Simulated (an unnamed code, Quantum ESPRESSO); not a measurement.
# The work function of K(100), 7 layers, level by level, part 3 of 6

Wanted: work functions and the surface dipole of K(100), 7 layers at several levels, with their cost.

Quantum ESPRESSO 7.5; plane-wave DFT, PBE, GBRV ultrasoft pseudopotentials; geometry and cross-check by the unnamed code with PAW datasets.

So far. Step 4 (Electrostatic potential): A straight line through the vacuum has a slope of 4 meV/Å; the tail of the density may enter that fit. Step 5 (Planar and running averages): Where the running mean is not flat inside, average.x's window, rounded to the grid, doesn't match the spacings there.

### 6. Density by pp.x

plot_num = 0 writes the valence density.

File rho.in:

```
&inputpp
  prefix = 'scf'
  outdir = './out'
  filplot = 'rho.dat'
  plot_num = 0
/
```

On the command line:

```sh
OMP_NUM_THREADS=1 mpirun -n 4 pp.x -in rho.in > rho.out
```

Log:

```text
[banner, memory and clock lines left out]
Program POST-PROC v.7.5 starts

          URL

     ./out/scf.save/

     IMPORTANT: XC functional enforced from input :
     Exchange-correlation= PBE
                           (   1   4   3   4   0   0   0)
     Any further DFT definition will be discarded
     Please, verify this is what you really want

     negative rho (up, down):  2.076E-05 0.000E+00

     Calling punch_plot, plot_num =   0
     Writing data to file  rho.dat
     Message from routine chdens:
     namelist plot not found or invalid, exiting
```

This step gave:

```
electrons by integration : 63.00 e
```

The valence density, planar mean oscillates, so the rows of the table below give means over windows of 2.58 Å about each position, cut where the curve ends. Its maxima inside the range that stand out by 2 % of the span (Å: e/Å³): 8.0: 0.250, 10.7: 0.253, 13.3: 0.253, 15.8: 0.252, 18.4: 0.253, 21.0: 0.253, 23.7: 0.250. Its minima: 9.4: 0.0238, 12.0: 0.0268, 14.6: 0.0248, 17.1: 0.0248, 19.7: 0.0268, 22.3: 0.0238.

Mean over planes. Valence density, planar mean against z; means over each step:

```csv
z (Å),"valence density, planar mean (e/Å³)"
1.29,5.7e-6
3.87,3.2e-4
6.45,0.0390
9.03,0.118
11.61,0.131
14.19,0.125
16.77,0.125
19.35,0.131
21.93,0.120
24.51,0.104
27.09,9.0e-4
29.67,1.9e-5
```

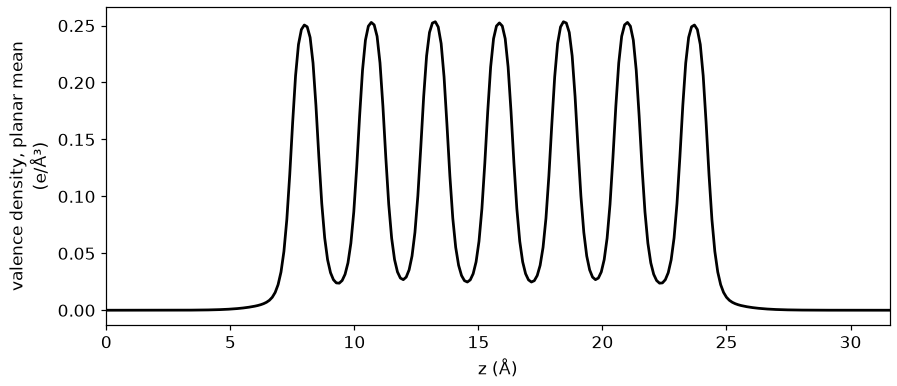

Valence density, planar mean, plotted against z.

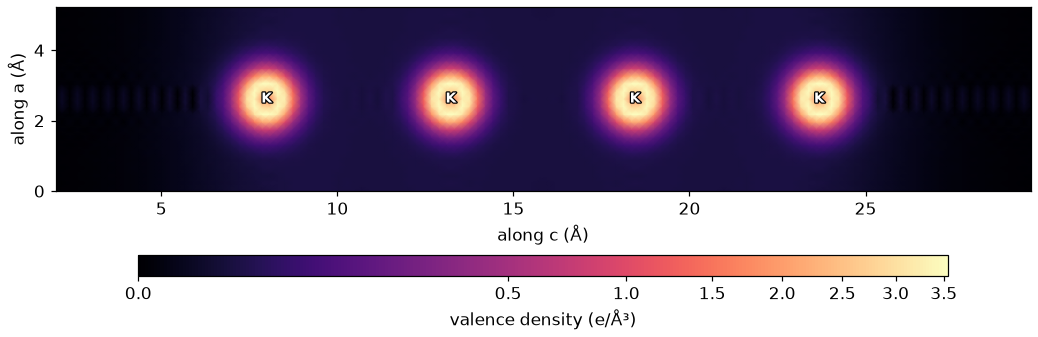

Valence density in the ca plane at fractional y = 0.000, with atoms of K within 0.2 Å of it. It is the smooth field of the valence electrons, not physical close to the nuclei. The map starts off the cell's origin, so that atoms lie inside it. The colour scale is stretched toward low values. The far vacuum is left out of the map.

The density integrates to 63.000 electrons, as the 63 of the input ask.

### 7. Projected density of states

Projections on atomic orbitals tell which layers and orbitals hold the states near the zero of energy.

File pdos.in:

```
&projwfc
  prefix = 'scf'
  outdir = './out'
  filpdos = 'pdos'
  Emin = -7.819
  Emax = 4.181
  DeltaE = 0.1
  ngauss = 0
  degauss = 0.01
/
```

On the command line:

```sh
OMP_NUM_THREADS=1 mpirun -n 4 projwfc.x -in pdos.in > pdos.out
```

Log:

```text
[banner, memory and clock lines left out]
Program PROJWFC v.7.5 starts

          URL

     ./out/scf.save/

     IMPORTANT: XC functional enforced from input :
     Exchange-correlation= PBE
                           (   1   4   3   4   0   0   0)
     Any further DFT definition will be discarded
     Please, verify this is what you really want

     negative rho (up, down):  2.076E-05 0.000E+00

     Gaussian broadening (read from input): ngauss,degauss=   0    0.010000

     Calling projwave ....
     one sub-group per band group will be used

     linear algebra parallelized on   4 procs

  Problem Sizes
  natomwfc =           56
  nx       =           28
  nbnd     =           38
  nkstot   =            6
  npwx     =         6305
  nkb      =          126

     Atomic states used for projection
     (read from pseudopotential files):

     state #   1: atom   1 (K  ), wfc  1 (l=0 m= 1)
     state #   2: atom   1 (K  ), wfc  2 (l=1 m= 1)
     state #   3: atom   1 (K  ), wfc  2 (l=1 m= 2)
     state #   4: atom   1 (K  ), wfc  2 (l=1 m= 3)
     state #   5: atom   1 (K  ), wfc  3 (l=0 m= 1)
     state #   6: atom   1 (K  ), wfc  4 (l=1 m= 1)
     state #   7: atom   1 (K  ), wfc  4 (l=1 m= 2)
     state #   8: atom   1 (K  ), wfc  4 (l=1 m= 3)
     state #   9: atom   2 (K  ), wfc  1 (l=0 m= 1)
     state #  10: atom   2 (K  ), wfc  2 (l=1 m= 1)
     state #  11: atom   2 (K  ), wfc  2 (l=1 m= 2)
     state #  12: atom   2 (K  ), wfc  2 (l=1 m= 3)
     state #  13: atom   2 (K  ), wfc  3 (l=0 m= 1)
     state #  14: atom   2 (K  ), wfc  4 (l=1 m= 1)
     state #  15: atom   2 (K  ), wfc  4 (l=1 m= 2)
     state #  16: atom   2 (K  ), wfc  4 (l=1 m= 3)
     state #  17: atom   3 (K  ), wfc  1 (l=0 m= 1)
     state #  18: atom   3 (K  ), wfc  2 (l=1 m= 1)
     state #  19: atom   3 (K  ), wfc  2 (l=1 m= 2)
     state #  20: atom   3 (K  ), wfc  2 (l=1 m= 3)
     state #  21: atom   3 (K  ), wfc  3 (l=0 m= 1)
     state #  22: atom   3 (K  ), wfc  4 (l=1 m= 1)
     state #  23: atom   3 (K  ), wfc  4 (l=1 m= 2)
     state #  24: atom   3 (K  ), wfc  4 (l=1 m= 3)
     state #  25: atom   4 (K  ), wfc  1 (l=0 m= 1)
     state #  26: atom   4 (K  ), wfc  2 (l=1 m= 1)
     state #  27: atom   4 (K  ), wfc  2 (l=1 m= 2)
     state #  28: atom   4 (K  ), wfc  2 (l=1 m= 3)
     state #  29: atom   4 (K  ), wfc  3 (l=0 m= 1)
     state #  30: atom   4 (K  ), wfc  4 (l=1 m= 1)
     state #  31: atom   4 (K  ), wfc  4 (l=1 m= 2)
     state #  32: atom   4 (K  ), wfc  4 (l=1 m= 3)
     state #  33: atom   5 (K  ), wfc  1 (l=0 m= 1)
     state #  34: atom   5 (K  ), wfc  2 (l=1 m= 1)
     state #  35: atom   5 (K  ), wfc  2 (l=1 m= 2)
     state #  36: atom   5 (K  ), wfc  2 (l=1 m= 3)
     state #  37: atom   5 (K  ), wfc  3 (l=0 m= 1)
     state #  38: atom   5 (K  ), wfc  4 (l=1 m= 1)
     state #  39: atom   5 (K  ), wfc  4 (l=1 m= 2)
     state #  40: atom   5 (K  ), wfc  4 (l=1 m= 3)
     state #  41: atom   6 (K  ), wfc  1 (l=0 m= 1)
     state #  42: atom   6 (K  ), wfc  2 (l=1 m= 1)
     state #  43: atom   6 (K  ), wfc  2 (l=1 m= 2)
     state #  44: atom   6 (K  ), wfc  2 (l=1 m= 3)
     state #  45: atom   6 (K  ), wfc  3 (l=0 m= 1)
     state #  46: atom   6 (K  ), wfc  4 (l=1 m= 1)
     state #  47: atom   6 (K  ), wfc  4 (l=1 m= 2)
     state #  48: atom   6 (K  ), wfc  4 (l=1 m= 3)
     state #  49: atom   7 (K  ), wfc  1 (l=0 m= 1)
     state #  50: atom   7 (K  ), wfc  2 (l=1 m= 1)
     state #  51: atom   7 (K  ), wfc  2 (l=1 m= 2)
     state #  52: atom   7 (K  ), wfc  2 (l=1 m= 3)
     state #  53: atom   7 (K  ), wfc  3 (l=0 m= 1)
     state #  54: atom   7 (K  ), wfc  4 (l=1 m= 1)
     state #  55: atom   7 (K  ), wfc  4 (l=1 m= 2)
     state #  56: atom   7 (K  ), wfc  4 (l=1 m= 3)

[... projections of each state ...]
Lowdin Charges:

     Atom #   1: total charge =   8.8985, s =  2.5122,
     Atom #   1: total charge =   8.8985, p =  6.3863, pz=  2.0753, px=  2.1555, py=  2.1555,
     Atom #   2: total charge =   9.0790, s =  2.4170,
     Atom #   2: total charge =   9.0790, p =  6.6621, pz=  2.2255, px=  2.2183, py=  2.2183,
     Atom #   3: total charge =   8.9942, s =  2.4127,
     Atom #   3: total charge =   8.9942, p =  6.5816, pz=  2.1630, px=  2.2093, py=  2.2093,
     Atom #   4: total charge =   8.9826, s =  2.3911,
     Atom #   4: total charge =   8.9826, p =  6.5915, pz=  2.1942, px=  2.1987, py=  2.1987,
     Atom #   5: total charge =   8.9942, s =  2.4127,
     Atom #   5: total charge =   8.9942, p =  6.5816, pz=  2.1630, px=  2.2093, py=  2.2093,
     Atom #   6: total charge =   9.0790, s =  2.4170,
     Atom #   6: total charge =   9.0790, p =  6.6621, pz=  2.2255, px=  2.2183, py=  2.2183,
     Atom #   7: total charge =   8.8985, s =  2.5122,
     Atom #   7: total charge =   8.8985, p =  6.3863, pz=  2.0753, px=  2.1555, py=  2.1555,
     Spilling Parameter:   0.0012
```

Numbers from this step:

- spilling of the projection: 0.0012

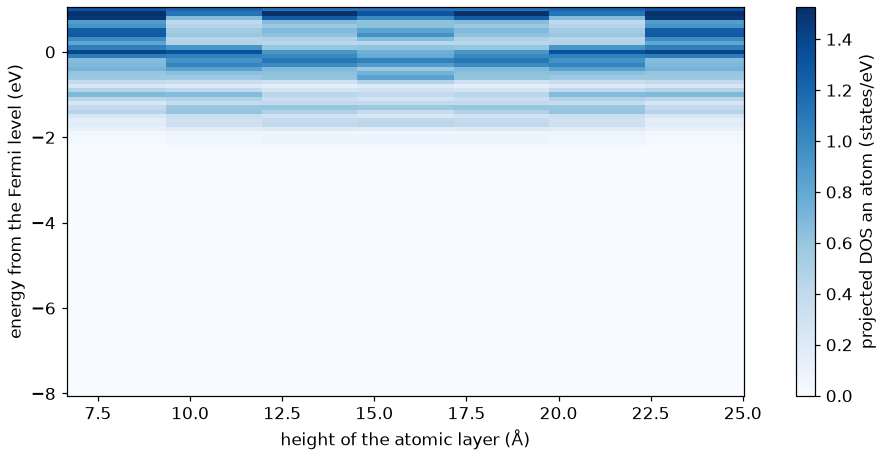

Projected DOS an atom over height of the atomic layer and energy from the Fermi level. Columns are the atomic layers from the bottom up.

The atomic orbitals miss 0.1 % of the occupied states; for empty states the projections can miss much more.

### 8. SCF with pw.x: open boundaries by the effective screening medium

The effective screening medium with bc1 puts vacuum on both sides and removes the images along the normal. The slab must sit about z = 0, symmetry is kept, and the .esm1 file holds the planar potential.

File esm.in:

```
&control
  prefix = 'esm'
  outdir = './out'
  pseudo_dir = './pseudo'
  calculation = 'scf'
  tprnfor = .true.
/
&system
  ibrav = 0
  nat = 7
  ntyp = 1
  ecutwfc = 40
  ecutrho = 200
  occupations = 'smearing'
  smearing = 'mv'
  degauss = 0.02
  assume_isolated = 'esm'
  esm_bc = 'bc1'
/
&electrons
  conv_thr = 1e-07
  mixing_beta = 0.4
  electron_maxstep = 120
  mixing_mode = 'local-TF'
/
ATOMIC_SPECIES
  K   39.0983  k_pbe_v1.4.uspp.F.UPF
CELL_PARAMETERS angstrom
  5.23000000000000 0.00000000000000 0.00000000000000
  0.00000000000000 5.23000000000000 0.00000000000000
  0.00000000000000 0.00000000000000 31.69000000000000
ATOMIC_POSITIONS crystal
  K   -0.000000000000 -0.000000000000 -0.247636215144
  K   0.500000000000 0.500000000000 -0.162592321586
  K   0.000000000000 0.000000000000 -0.082518096627
  K   0.500000000000 0.500000000000 0.000000047873
  K   0.000000000000 0.000000000000 0.082518192373
  K   0.500000000000 0.500000000000 0.162592396496
  K   0.000000000000 -0.000000000000 0.247636215144
K_POINTS automatic
  4 4 1 0 0 0
```

On the command line:

```sh
OMP_NUM_THREADS=1 mpirun -n 4 pw.x -nk 1 -in esm.in > esm.out
```

Log:

```text
[banner, memory and clock lines left out]
Program PWSCF v.7.5 starts
[citation notice left out]

[...]
Message from routine setup:
[...]
bravais-lattice index     =            0
     lattice parameter (alat)  =       9.8833  a.u.
     unit-cell volume          =    5849.5468 (a.u.)^3
     number of atoms/cell      =            7
     number of atomic types    =            1
     number of electrons       =        63.00
     number of Kohn-Sham states=           38
     kinetic-energy cutoff     =      40.0000  Ry
     charge density cutoff     =     200.0000  Ry
     scf convergence threshold =      1.0E-07
     mixing beta               =       0.4000
     number of iterations used =            8  local-TF  mixing
     Exchange-correlation=  SLA  PW   PBX  PBC
                           (   1   4   3   4   0   0   0)

     Effective Screening Medium Method
     Boundary Conditions: Vacuum-Slab-Vacuum
     total charge in unit cell        =   0.0000
     grid points for fit at edges     =        4

[...]
PseudoPot. # 1 for K  read from file:
     ./pseudo/k_pbe_v1.4.uspp.F.UPF
     Pseudo is Ultrasoft + core correction, Zval =  9.0
     Generated by new atomic code, or converted to UPF format
     Using radial grid of  841 points,  6 beta functions with:
                l(1) =   0
                l(2) =   0
                l(3) =   1
                l(4) =   1
                l(5) =   2
                l(6) =   2
     Q(r) pseudized with  6 coefficients,  rinner =    1.500   1.500   1.500
                                                       1.500   1.500

     atomic species   valence    mass     pseudopotential
     K                 9.00    39.09830     K ( 1.00)

     16 Sym. Ops., with inversion, found

[...]
number of k points=     6  Marzari-Vanderbilt smearing, width (Ry)=  0.0200
[...]
Dense  grid:   279601 G-vectors     FFT dimensions: (  45,  45, 270)

     Smooth grid:   199829 G-vectors     FFT dimensions: (  40,  40, 243)

     Initial potential from superposition of free atoms

     starting charge      59.4761, renormalised to      63.0000

     negative rho (up, down):  2.457E-04 0.000E+00
     Starting wfcs are   56 randomized atomic wfcs

     Self-consistent Calculation

     iteration #  1     ecut=    40.00 Ry     beta= 0.40
     Davidson diagonalization with overlap
     ethr =  1.00E-02,  avg # of iterations =  2.7

     negative rho (up, down):  3.719E-03 0.000E+00

     total energy              =    -399.11527000 Ry
     estimated scf accuracy    <       1.02033070 Ry

     iteration #  2     ecut=    40.00 Ry     beta= 0.40
[...]
negative rho (up, down):  4.214E-02 0.000E+00

[...]
total energy              =    -398.61009363 Ry
     estimated scf accuracy    <       0.71755246 Ry

     iteration #  3     ecut=    40.00 Ry     beta= 0.40
[...]
negative rho (up, down):  4.339E-02 0.000E+00

[...]
total energy              =    -398.77409380 Ry
     estimated scf accuracy    <       0.06173689 Ry

     iteration #  4     ecut=    40.00 Ry     beta= 0.40
[...]
c_bands:  3 eigenvalues not converged
     c_bands:  3 eigenvalues not converged
     c_bands:  4 eigenvalues not converged
     c_bands:  2 eigenvalues not converged
[...]
negative rho (up, down):  5.826E-02 0.000E+00

[...]
total energy              =    -399.11311924 Ry
     estimated scf accuracy    <       0.33107837 Ry

     iteration #  5     ecut=    40.00 Ry     beta= 0.40
[...]
c_bands:  4 eigenvalues not converged
[...]
negative rho (up, down):  5.767E-02 0.000E+00

[...]
total energy              =    -398.94118203 Ry
     estimated scf accuracy    <       0.57204568 Ry

     iteration #  6     ecut=    40.00 Ry     beta= 0.40
[...]
c_bands:  1 eigenvalues not converged
[...]
negative rho (up, down):  5.281E-02 0.000E+00

[...]
total energy              =    -398.91562376 Ry
     estimated scf accuracy    <       0.22675356 Ry

[...]
iteration # 26     ecut=    40.00 Ry     beta= 0.40
[...]
negative rho (up, down):  1.935E-05 0.000E+00

[...]
total energy              =    -398.88419776 Ry
     estimated scf accuracy    <       0.00000137 Ry

     iteration # 27     ecut=    40.00 Ry     beta= 0.40
[...]
c_bands:  1 eigenvalues not converged
[...]
negative rho (up, down):  2.341E-05 0.000E+00

[...]
total energy              =    -398.88419532 Ry
     estimated scf accuracy    <       0.00000091 Ry

     iteration # 28     ecut=    40.00 Ry     beta= 0.40
[...]
negative rho (up, down):  2.810E-05 0.000E+00

[...]
total energy              =    -398.88419180 Ry
     estimated scf accuracy    <       0.00000024 Ry

     iteration # 29     ecut=    40.00 Ry     beta= 0.40
[...]
negative rho (up, down):  2.077E-05 0.000E+00

[...]
End of self-consistent calculation

          k = 0.0000 0.0000 0.0000 ( 24865 PWs)   bands (ev):

   -34.6895 -34.6894 -34.2815 -34.2809 -34.2807 -34.2334 -34.2333 -18.1711
   -18.1710 -18.1457 -18.1457 -18.1455 -18.1455 -17.7634 -17.7630 -17.7630
   -17.7627 -17.7595 -17.7548 -17.7548 -17.7516 -17.7516 -17.7160 -17.7025
   -17.6980 -17.6980 -17.6932 -17.6932  -4.2645  -3.9994  -3.5566  -2.9754
    -2.3312  -1.6857  -1.0881  -0.5402  -0.4778   0.2018

          k = 0.0000 0.2500 0.0000 ( 24954 PWs)   bands (ev):

   -34.6894 -34.6893 -34.2813 -34.2807 -34.2806 -34.2334 -34.2333 -18.1708
   -18.1707 -18.1515 -18.1514 -18.1452 -18.1451 -17.7738 -17.7706 -17.7632
   -17.7631 -17.7592 -17.7586 -17.7525 -17.7523 -17.7512 -17.7089 -17.7065
   -17.6997 -17.6990 -17.6971 -17.6954  -3.8744  -3.6180  -3.1900  -2.6253
    -2.0002  -1.3802  -1.2823  -1.0670  -0.7888  -0.7241

[...]
the Fermi energy is    -2.2191 ev

!    total energy              =    -398.88419767 Ry
     estimated scf accuracy    <       0.00000003 Ry
     smearing contrib. (-TS)   =      -0.00192564 Ry
     internal energy E=F+TS    =    -398.88227204 Ry

     The total energy is F=E-TS. E is the sum of the following terms:
     one-electron contribution =    5559.07757110 Ry
     hartree contribution      =   -2786.32632265 Ry
     xc contribution           =     -62.72491638 Ry
     ewald contribution        =   -3108.90860411 Ry

     convergence has been achieved in  29 iterations

     negative rho (up, down):  2.077E-05 0.000E+00

     Forces acting on atoms (cartesian axes, Ry/au):

     atom    1 type  1   force =     0.00000000    0.00000000   -0.00004131
     atom    2 type  1   force =     0.00000000    0.00000000    0.00027849
     atom    3 type  1   force =     0.00000000    0.00000000    0.00020011
     atom    4 type  1   force =     0.00000000    0.00000000    0.00000000
     atom    5 type  1   force =     0.00000000    0.00000000   -0.00020011
     atom    6 type  1   force =     0.00000000    0.00000000   -0.00027849
     atom    7 type  1   force =     0.00000000    0.00000000    0.00004131

     Total force =     0.000488     Total SCF correction =     0.000470
     SCF correction compared to forces is large: reduce conv_thr to get better values

[...]
```

This step gave:

| Property | Result |
| --- | --- |
| free energy | -5427.0960 eV |
| Fermi energy | -2.219 eV |
| vacuum line at the lower end of the cell, over the Fermi level | 2.219 eV |
| vacuum line at the upper end of the cell, over the Fermi level | 2.219 eV |

The potential energy, planar mean oscillates, so the rows of the table below give means over windows of 2.58 Å about each position, cut where the curve ends. Its maxima inside the range that stand out by 2 % of the span (Å: eV): -6.5: 1.05, -3.9: 0.888, -1.3: 0.993, 1.3: 0.993, 3.9: 0.888, 6.5: 1.05. Its minima: -7.9: -4.95, -5.2: -4.73, -2.6: -4.65, 0.0: -4.78, 2.6: -4.65, 5.2: -4.73, 7.9: -4.95.

Electrostatic potential energy of an electron; zero at the Fermi level. Potential energy, planar mean against z; means over each step:

```csv
z (Å),"potential energy, planar mean (eV)"
-14.56,2.22
-11.98,2.19
-9.40,0.930
-6.82,-1.06
-4.24,-1.27
-1.66,-1.10
0.92,-1.13
3.50,-1.25
6.08,-1.04
8.66,-0.805
11.24,2.14
13.82,2.22
```

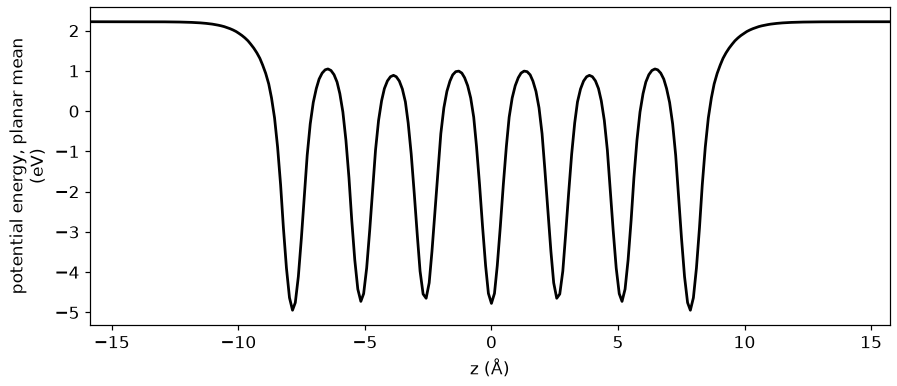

Potential energy, planar mean against z.

The vacuum levels are read from the outermost 0.7 Å of the cell on either side.

The run needed 29 iterations to bring the estimated error under 1e-07 Ry; the largest force on any atom, held or free, is 0.01 eV/Å.

The upper level is 2.219 eV against 2.216 eV from the periodic run.

(Part 3 of 6 ends here.)

[Logs are printed without paths, hosts, clocks, repeated set-up lines and the standing remarks that a program may print on its own settings, such as how far it seeks lower states.]

[Hosts, paths, dates, database ids (printed as entryN), source tags and the programs' standing remarks are cut or masked in the printed files.]

[Maps of the electrostatic potential energy from the unnamed code leave out the sawtooth potential of an applied field or a dipole correction, so their vacuum need not be flat; planar profiles and work functions include it.]
